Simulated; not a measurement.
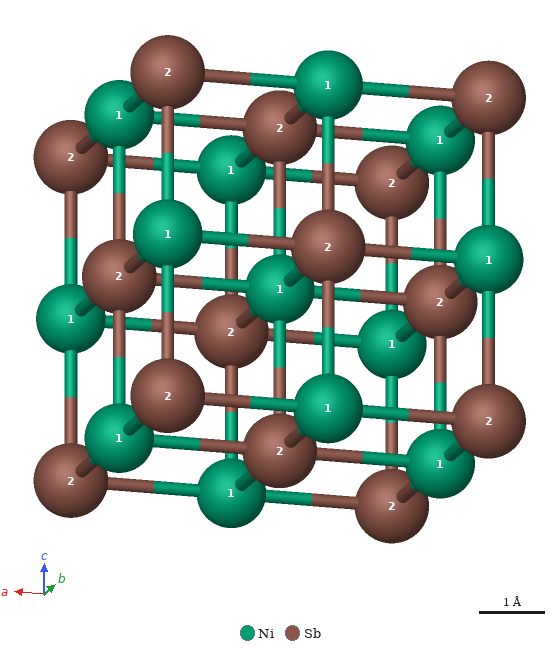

This is a crystal of NiSb (built on the rocksalt type). A ball-and-stick model of the conventional cell (4 times the calculation's cell), seen from a free direction. Lengths and directions refer to the drawn axes.

Method: DFT r2SCAN, scalar-relativistic, plane waves, PAW. Set-up: plane-wave cutoff 500 eV; k-point mesh 12 × 12 × 12; occupations gaussian; smearing width 0.05 eV; collinear spin.

Change: The cell is strained by +0.5 % along [0 1 1], −0.5 % along [0 1 −1], none along the third axis (volume 0.0 %), the atoms keeping their fractional coordinates. No relaxation follows.

Question: What does the calculation give for the changed structure?

Answer: The energy changes by less than 1 meV per atom. Pressure: 0.0 GPa before, 0.0 GPa after. All forces vanish by symmetry. The space group (tolerance 0.01 Å) goes from Fm-3m (No. 225) to Immm (No. 71).

Of two timed runs behind this (r2SCAN single point; inputs of 2 atoms), the shorter took 37 s of wall time and the longer 60 s, on 2 threads of Arm Neoverse V1. The hosts were shared, so the times are rough. The program was a development build.
